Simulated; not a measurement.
**Run report: MgF₂, geometry relaxation (part 1 of 2)**

System: MgF₂ (6 atoms in the cell).
Method: DFT, PBE, PAW with the program's default frozen-core files, scalar-relativistic, no spin polarisation.

Its volume is 0.62 times that of the source entry. It belongs to a series of runs on one base structure; here: shape and atoms relaxed at 0.62 of the volume. Figures and captions count atoms from 1; the log counts them from 0 in places.

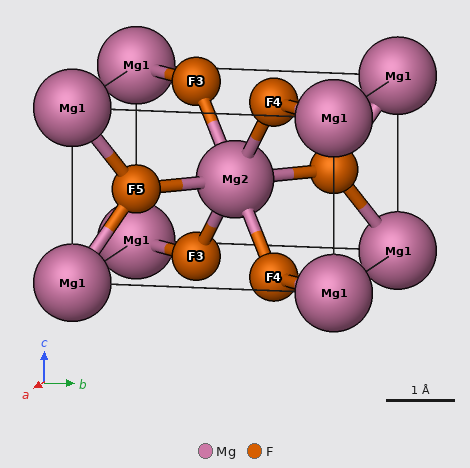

**Figure 1.** The structure as given in the input (ball-and-stick view of the cell of the calculation, seen slightly off an axis; atoms are numbered from 1 in the order of the input). An atom can appear more than once, as a periodic image.

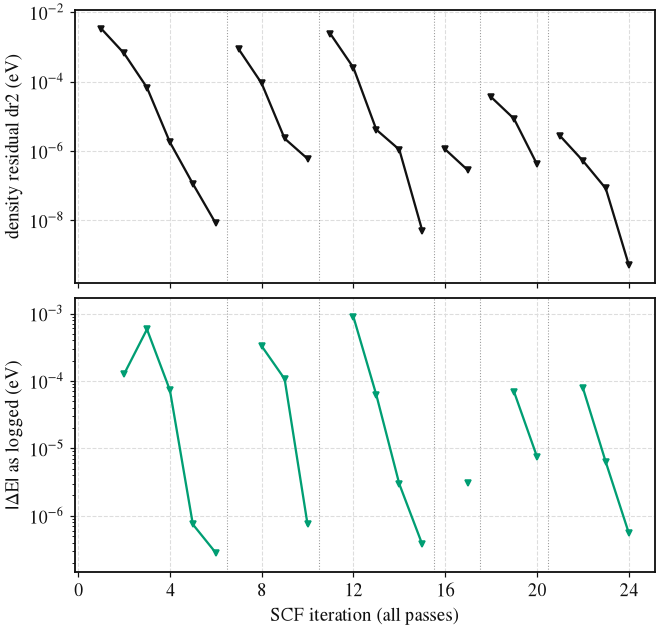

**Figure 2.** Convergence of the self-consistent field: density residual dr2 and size of the energy change against the SCF iteration. The dotted lines part the SCF passes of the relaxation: geometry steps, rejected trials and re-solves on a re-selected basis. The 6 passes take 2 to 6 iterations each, 24 in all.

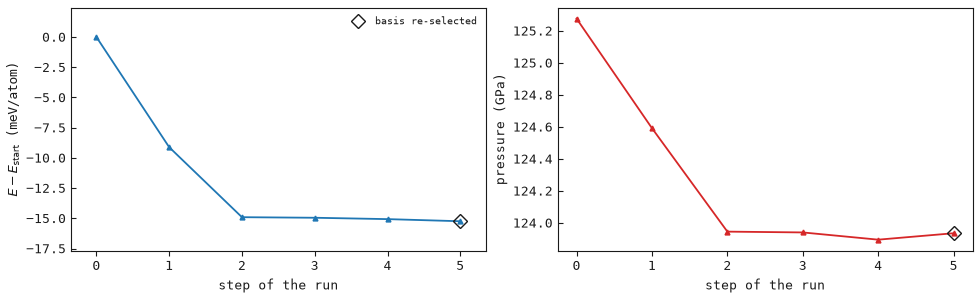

**Figure 3.** Progress of the relaxation, step by step (the first geometry is step 0 here and step 1 in the log).

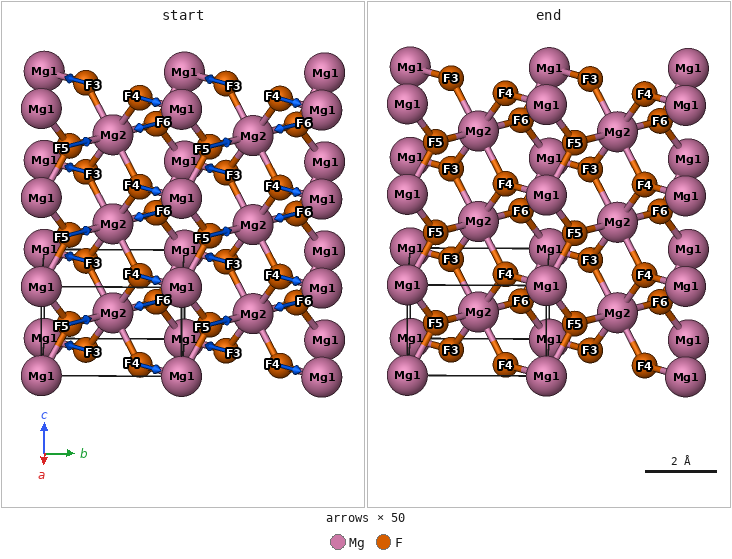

**Figure 4.** Before (left) and after (right) the relaxation, at one scale (ball-and-stick view of the cell of the calculation, repeated 1 × 2 × 3, seen at an oblique angle). The blue arrows give the displacements (without the part carried along by the change of the cell), magnified 50 times. After 4 geometry steps the energy has fallen by 15.1 meV per atom. Largest force component: 0.98 eV/Å at the start, 0.00086 eV/Å at the end. The pressure goes from 125.28 to 123.93 GPa. The largest moves relative to the cell, 0.018 Å, are those of F3, F4, F5 and F6. Mg stays in place. The drawn cell changes at constant volume: a = b 4.005 → 3.973 Å (−0.8 %), c 2.638 → 2.681 Å (+1.6 %). Among the contacts that change: Mg1–F3 1.720 → 1.688 Å, Mg1–F5 1.725 → 1.748 Å. The space group stays P4_2/mnm (No. 136). A last SCF at the same geometry on a re-selected plane-wave basis shifts the energy by −0.2 meV per atom. (Atoms are counted from 1 in the order of the input.)

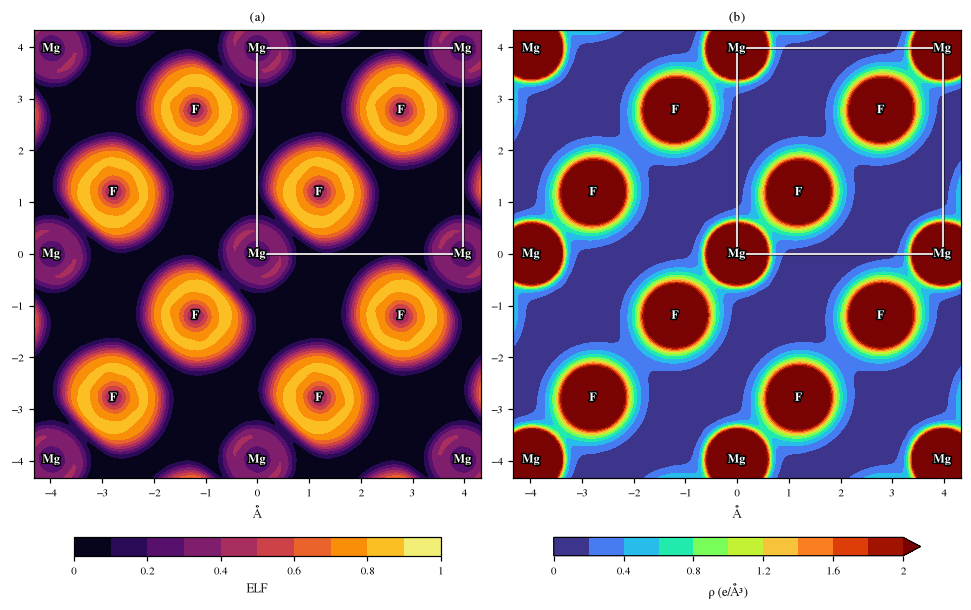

**Figure 5.** (a) ELF; (b) valence pseudo-density on the (001) plane of the conventional cell. The section cuts through Mg and F sites. Mg–F (1.69 Å): ρ at the midpoint is about 0.76 e/Å³; the ELF is about 0.30 at the midpoint. Away from the nuclei the density in this plane falls to 0.06 e/Å³ at its lowest. In a PAW calculation such maps are meaningful between the atoms, not at the nuclei.

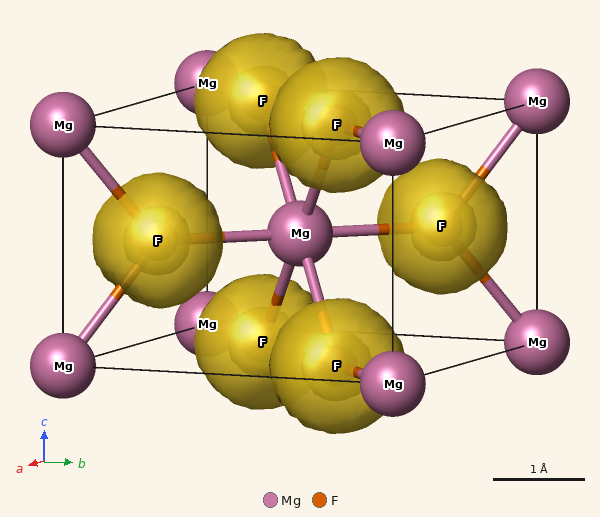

**Figure 6.** Isosurface of the electron localisation function at 0.75 (yellow), seen slightly off an axis. Only the valence region is drawn (cores and ρ < 0.01 e/Å³ removed). Sticks mark near contacts. The outline is the cell set on symmetry axes. Along the contacts the grid gives the following. Mg–F (1.69 Å): the ELF is about 0.30 at the midpoint. Mg–F (1.75 Å): the ELF is about 0.25 at the midpoint.

These pictures come from the run below.

### Input file
```yaml
crystal:
  lattice:
    - [4.0054392114, 0.0, 0.0]
    - [0.0, 4.0054392114, 0.0]
    - [0.0, 0.0, 2.6376378735]
  atoms:
    - { symbol: Mg, position: [0.0, 0.0, 0.0] }
    - { symbol: Mg, position: [0.5, 0.5, 0.5] }
    - { symbol: F, position: [0.3035709056, 0.3035709056, 0.0] }
    - { symbol: F, position: [0.6964290944, 0.6964290944, 0.0] }
    - { symbol: F, position: [0.8035709056, 0.1964290944, 0.5] }
    - { symbol: F, position: [0.1964290944, 0.8035709056, 0.5] }
kpoints:
  mp_grid: { grid: [7, 7, 10] }
scf:
  occupations: { method: fermi_dirac, width: 0.1 }
hamiltonian:
  xc: pbe
  pseudopotentials: { kind: paw }
output:
  forces: true
  stress: true
  write_density: true
  write_potential: true
  elf: true
  volumetric_format: npy
relax:
  f_tol: 0.005
  max_steps: 30
  cell: { stress_tol: 0.32, fix: [volume] }
```

Run as:
```bash
dft run input.yaml --threads 2 --pin off --max-ram 5120MiB --backend cpu --events-out ev --progress --plain --runs-dir out
```

### Output
```
Engine: dft, x86_64-unknown-linux-gnu
Pseudopotentials: kind: paw
Pseudopotential: Mg, paw, valence charge 10, recommended cutoff 420 eV (normal), Mg.paw
Pseudopotential: F, paw, valence charge 7, recommended cutoff 420 eV (normal), F.paw
Functional definition: PBE
  parameter kappa = 0.804
  parameter beta = 0.06672455060314922
  exchange = pbe_x(kappa = kappa, mu = beta*pi^2/3)
  correlation = pbe_c(beta = beta)
Crystal: 6 atoms, lattice volume = 42.317 Å³
Basis set: ecut = 420 eV, 809 PW (Γ), exchange–correlation on 54×54×36 points (8 copies of the dense FFT grid, shifted against one another)
Bands: 30, of which v1, the nominal top of the filled ones, is band 24 counted from 1 (23 counted from 0)
Symmetry: 16 space group operations
Space group: P42/mnm (ITA 136), of the structure as read, at distance tolerance 3.5e-5 Å
k-points: 60 of 490
Non-local potential: Mg, projectors of the file, l = 0: 3, l = 1: 2, l = 2: 1
Non-local potential: F, projectors of the file, l = 0: 2, l = 1: 2, l = 2: 1
PAW form: soft (Blöchl's): semilocal exchange-correlation on the pseudo side does not see the compensation charge
PAW one-centre angular grid: Mg, 110 points (default); XC on 64 Gauss nodes
PAW one-centre angular grid: F, 110 points (default); XC on 64 Gauss nodes
Initial density: superposition of atomic densities (neutral atoms: chi_scale 0, normalization atom), corrected by the library's trained network
Initial wavefunctions: pseudopotential atomic-orbital guess
Functional: x = pbe(κ = 0.804, μ = 0.2195149727645171), c = pbe(β = 0.06672455060314922)
SCF iter   1: F=—  HF=-7084.458627 eV  |F-HF|=—  |Δ(HF+E_count)|=         —  Δρ=5.88e-3  dr2=3.37e-3  ethr=1.77e-3  ⟨swp⟩=5.8  Hψ=8193  notcnv=0  defer=9
preconditioner: auto → none  [insulator: Δε(μ)=10.651 eV  Ē_g=32.243 eV  σ=0.100 eV  W_gap=1.00  n_scr=10 (ndim 8)  ℏωp=37.9 eV  f_vac=0.008  D(μ)=0.00/eV (n_scr^D=0)  ε∞_Penn≈2.4]
SCF iter   2: F=—  HF=-7084.458502 eV  |F-HF|=—  |Δ(HF+E_count)|=   1.26e-4  Δρ=2.60e-3  dr2=6.50e-4  ethr=7.03e-6  ⟨swp⟩=2.0  Hψ=3540  notcnv=0  defer=9
SCF iter   3: F=—  HF=-7084.459086 eV  |F-HF|=—  |Δ(HF+E_count)|=   5.84e-4  Δρ=7.45e-4  dr2=6.68e-5  ethr=1.35e-6  ⟨swp⟩=2.0  Hψ=2633  notcnv=0  defer=9
SCF iter   4: F=—  HF=-7084.459013 eV  |F-HF|=—  |Δ(HF+E_count)|=   7.28e-5  Δρ=9.06e-5  dr2=1.78e-6  ethr=1.39e-7  ⟨swp⟩=2.0  Hψ=2667  notcnv=0  defer=9
SCF iter   5: F=—  HF=-7084.459014 eV  |F-HF|=—  |Δ(HF+E_count)|=   7.45e-7  Δρ=2.70e-5  dr2=1.13e-7  ethr=3.71e-9  ⟨swp⟩=2.0  Hψ=3148  notcnv=0  defer=9
SCF iter   6: F=-7084.459014 eV  HF=-7084.459014 eV  |F-HF|=1.94e-8  |Δ(HF+E_count)|=   2.82e-7  Δρ=7.32e-6  dr2=8.14e-9  ethr=2.08e-10  ⟨swp⟩=8.2  Hψ=10772  notcnv=0
SCF 1 converged in 6 iterations: F = -7084.459014 eV  dr2 = 8.14e-9
  greatest PAW one-centre occupation: 1.001 electrons in one spin orbital (limit 2), on the Mg atom at site 0 (counted from 0), in its partial waves of l = 1
relax step   1: F+E_penalty+E_count = -7084.45901394 eV  Δ(F+E_penalty+E_count) = +0.000e0 eV  max|allowed force component| = 9.821e-1 eV/Å  Δτ_max = 0.0000 Å  P = +125.277 GPa  Ω = 42.317 Å³  fix = [volume]  reactions: volume +125.277 GPa  (6 SCF iters, dr2 threshold 1.00e-7 eV, accepted)
Basis set: ecut = 420 eV, 817 PW (Γ), exchange–correlation on 54×54×36 points (8 copies of the dense FFT grid, shifted against one another)
Initial density: handed on by an earlier stage of this run
Initial wavefunctions: those handed on with the density
iter 1 solved again at ethr=1.68e-6 eV; its pass at ethr=3.10e-3 eV (dr2=8.08e-4 eV) is discarded
SCF iter   1: F=—  HF=-7084.514147 eV  |F-HF|=—  |Δ(HF+E_count)|=         —  Δρ=2.05e-3  dr2=8.53e-4  ethr=1.68e-6  ⟨swp⟩=2.2  Hψ=8400  notcnv=0
preconditioner: auto → none  [insulator: Δε(μ)=10.654 eV  Ē_g=32.250 eV  σ=0.100 eV  W_gap=1.00  n_scr=10 (ndim 8)  ℏωp=37.9 eV  f_vac=0.006  D(μ)=0.00/eV (n_scr^D=0)  ε∞_Penn≈2.4]
SCF iter   2: F=—  HF=-7084.513817 eV  |F-HF|=—  |Δ(HF+E_count)|=   3.29e-4  Δρ=7.35e-4  dr2=8.85e-5  ethr=1.68e-6  ⟨swp⟩=2.0  Hψ=2529  notcnv=0
SCF iter   3: F=—  HF=-7084.513710 eV  |F-HF|=—  |Δ(HF+E_count)|=   1.07e-4  Δρ=1.47e-4  dr2=2.28e-6  ethr=1.84e-7  ⟨swp⟩=2.0  Hψ=2608  notcnv=0
SCF iter   4: F=-7084.513710 eV  HF=-7084.513711 eV  |F-HF|=3.91e-7  |Δ(HF+E_count)|=   7.43e-7  Δρ=5.87e-5  dr2=5.95e-7  ethr=1.25e-9  ⟨swp⟩=9.0  Hψ=14231  notcnv=0
SCF 2 converged in 4 iterations: F = -7084.513710 eV  dr2 = 5.95e-7
  Residual-converged pass: ⟨swp⟩=1.0  Hψ=2042  notcnv=0  max |occ|·‖R‖ = 7.0e-9 eV (tolerance 1.0e-8 eV)  dr2=5.95e-7  dr2_onsite=7.58e-8  max |Δocc| = 0.0e0
relax step   2: F+E_penalty+E_count = -7084.51371034 eV  Δ(F+E_penalty+E_count) = -5.470e-2 eV  max|allowed force component| = 6.017e-1 eV/Å  Δτ_max = 0.0085 Å  P = +124.592 GPa  Ω = 42.317 Å³  energy of the carried Pulay correction = -1.311e-16 eV  fix = [volume]  reactions: volume +124.592 GPa  (4 SCF iters, dr2 threshold 6.00e-7 eV, accepted)
iter 1 solved again at ethr=4.82e-6 eV; its pass at ethr=3.10e-3 eV (dr2=2.31e-3 eV) is discarded
SCF iter   1: F=—  HF=-7084.549421 eV  |F-HF|=—  |Δ(HF+E_count)|=         —  Δρ=3.38e-3  dr2=2.34e-3  ethr=4.82e-6  ⟨swp⟩=1.9  Hψ=8948  notcnv=0
preconditioner: auto → none  [insulator: Δε(μ)=10.635 eV  Ē_g=32.231 eV  σ=0.100 eV  W_gap=1.00  n_scr=10 (ndim 8)  ℏωp=37.9 eV  f_vac=0.004  D(μ)=0.00/eV (n_scr^D=0)  ε∞_Penn≈2.4]
SCF iter   2: F=—  HF=-7084.548527 eV  |F-HF|=—  |Δ(HF+E_count)|=   8.94e-4  Δρ=1.22e-3  dr2=2.50e-4  ethr=4.82e-6  ⟨swp⟩=2.0  Hψ=2521  notcnv=0
SCF iter   3: F=—  HF=-7084.548465 eV  |F-HF|=—  |Δ(HF+E_count)|=   6.17e-5  Δρ=2.16e-4  dr2=4.08e-6  ethr=5.20e-7  ⟨swp⟩=2.0  Hψ=2680  notcnv=0
SCF iter   4: F=—  HF=-7084.548468 eV  |F-HF|=—  |Δ(HF+E_count)|=   2.96e-6  Δρ=7.29e-5  dr2=1.09e-6  ethr=1.25e-9  ⟨swp⟩=9.0  Hψ=14311  notcnv=0
SCF iter   5: F=-7084.548468 eV  HF=-7084.548468 eV  |F-HF|=4.52e-9  |Δ(HF+E_count)|=   3.77e-7  Δρ=7.38e-6  dr2=5.07e-9  ethr=1.25e-9  ⟨swp⟩=8.8  Hψ=11278  notcnv=0
SCF 3 converged in 5 iterations: F = -7084.548468 eV  dr2 = 5.07e-9
  greatest PAW one-centre occupation: 1.001 electrons in one spin orbital (limit 2), on the Mg atom at site 1 (counted from 0), in its partial waves of l = 1
relax step   3: F+E_penalty+E_count = -7084.54846789 eV  Δ(F+E_penalty+E_count) = -3.476e-2 eV  max|allowed force component| = 2.829e-2 eV/Å  Δτ_max = 0.0134 Å  P = +123.945 GPa  Ω = 42.317 Å³  energy of the carried Pulay correction = -4.370e-17 eV  fix = [volume]  reactions: volume +123.945 GPa  (5 SCF iters, dr2 threshold 6.00e-7 eV, accepted)
iter 1 solved again at ethr=1.97e-9 eV; its pass at ethr=3.10e-3 eV (dr2=9.47e-7 eV) is discarded
SCF iter   1: F=—  HF=-7084.548743 eV  |F-HF|=—  |Δ(HF+E_count)|=         —  Δρ=1.21e-4  dr2=1.11e-6  ethr=1.97e-9  ⟨swp⟩=3.0  Hψ=9414  notcnv=0
preconditioner: auto → none  [insulator: Δε(μ)=10.639 eV  Ē_g=32.232 eV  σ=0.100 eV  W_gap=1.00  n_scr=10 (ndim 8)  ℏωp=37.9 eV  f_vac=0.004  D(μ)=0.00/eV (n_scr^D=0)  ε∞_Penn≈2.4]
SCF iter   2: F=-7084.548746 eV  HF=-7084.548746 eV  |F-HF|=2.20e-7  |Δ(HF+E_count)|=   3.04e-6  Δρ=6.10e-5  dr2=2.73e-7  ethr=1.25e-9  ⟨swp⟩=6.5  Hψ=12372  notcnv=0
SCF 4 converged in 2 iterations: F = -7084.548746 eV  dr2 = 2.73e-7
relax step   4: F+E_penalty+E_count = -7084.54874626 eV  Δ(F+E_penalty+E_count) = -2.784e-4 eV  max|allowed force component| = 2.309e-2 eV/Å  Δτ_max = 0.0006 Å  P = +123.940 GPa  Ω = 42.317 Å³  energy of the carried Pulay correction = +8.741e-17 eV  fix = [volume]  reactions: volume +123.940 GPa  (2 SCF iters, dr2 threshold 6.00e-7 eV, accepted)
iter 1 solved again at ethr=5.82e-8 eV; its pass at ethr=3.10e-3 eV (dr2=2.80e-5 eV) is discarded
```

The run behind this (6 atoms in its input) took 23 s of wall time on 2 threads of Intel Xeon at 2.5 GHz (Skylake/Cascade Lake), with a peak memory of 0.4 GiB. The host was shared with other jobs. The program was a development build.
